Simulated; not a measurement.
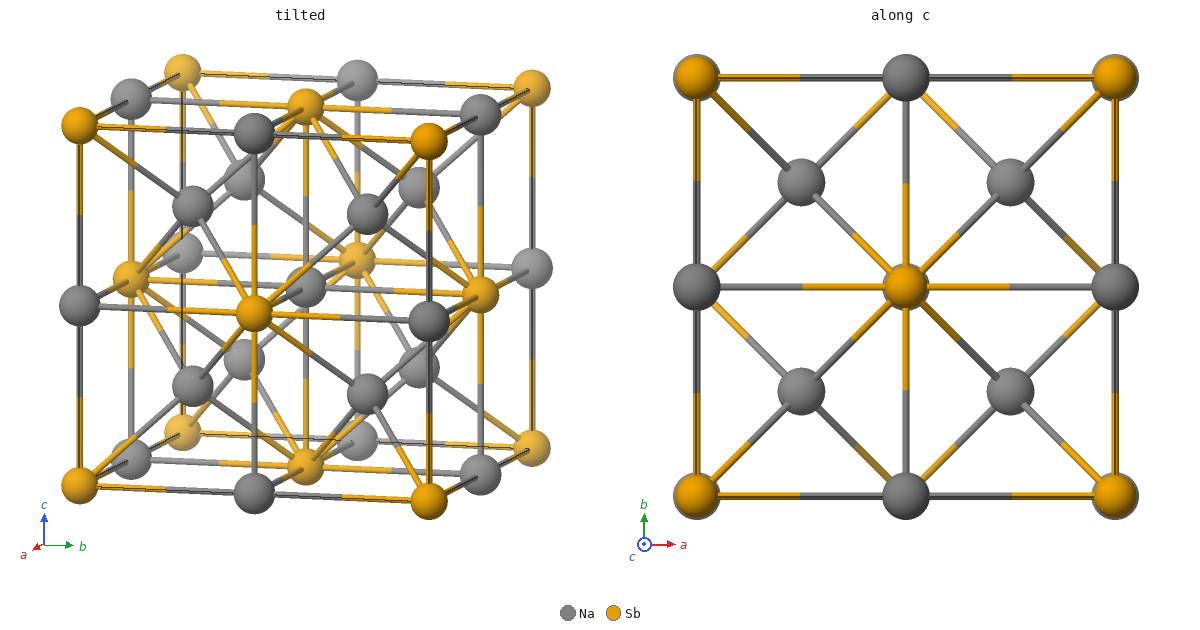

An orthographic ball-and-stick view of the structure, slightly off an axis and along the c axis. The outline marks the conventional unit cell.

Na3Sb, space group Fm-3m (No. 225), a = 7.46 Å, b = 7.46 Å, c = 7.46 Å, α = 90.00°, β = 90.00°, γ = 90.00°.

Results below were computed with an electronic-structure code, DFT, LDA, plane waves, PAW; the settings were plane waves up to 420 eV, k-points about 0.24 Å⁻¹ apart, no spin polarisation.

### How large a gap does the method give, if there is one?

A semiconductor at this level, with a gap of 0.35 eV, direct.

### How far is the cell from zero pressure?

The computed pressure is -1.5 GPa (stretched: it would shrink).

Origin of the cell: a structure type filled with these elements by a generator (whether the compound takes this form wasn't checked). Earlier steps of the study, as a rule a relaxation of our own, may have changed the cell and positions, so they can lie some per cent off the listed ones. It went into a calculation with the program.

The LDA single point behind this (4 atoms in its input) took 2 s on 2 threads of Arm Neoverse V1, with a peak memory of 0.34 GiB. The command was `dft run input.yaml --threads 2 --pin off --max-ram 2211MiB --backend cpu --events-out ev --progress --plain --runs-dir out`. The host was shared, and the program was a development build.
